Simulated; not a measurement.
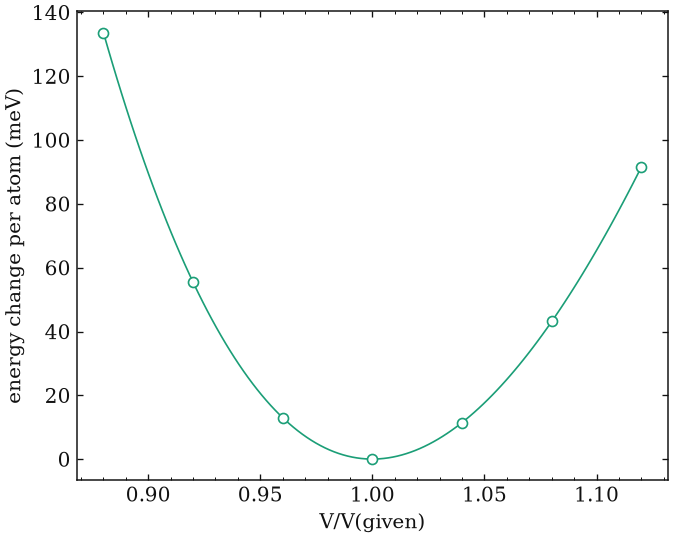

The figure shows the energy change per atom against V/V(given).

Method: plane-wave DFT, scalar-relativistic PAW made under PBE with cores redone for the functional, no dispersion; the given relaxed cell is scaled uniformly, energy at zero smearing counts from the unscaled cell, pressure at the given Fermi-Dirac smearing is positive in compression. Level: revPBE, no spin polarisation.

For which of these solids was it computed?
A. Tl, P6_3/mmc (No. 194), 32.8 Å³/atom
B. B, Fd-3m (No. 227), 8.4 Å³/atom
C. C, P6_3/mmc (No. 194), 5.8 Å³/atom

C, C: energy change per atom from 0 meV to 134 meV, V0 5.77 Å³/atom, B0 422 GPa. The others give: B, energy change per atom from 0.00 meV to 77.31 meV, V0 8.429 Å³/atom, B0 172 GPa; Tl, energy change per atom from 0.00 meV to 40.53 meV, V0 32.72 Å³/atom, B0 22.2 GPa.

For C, limits of the calculation: bonds stretch with the cell, so the curve is stiffer than the relaxed crystal.

Run times: 21 timed runs behind this (revPBE equation of state; inputs of 2 to 4 atoms) needed 0.6 to 4.2 s of wall time each (median 1.1 s), on 2 threads of Arm Neoverse V1 (where recorded). Some hosts were shared, so the times are rough. The program was a development build.
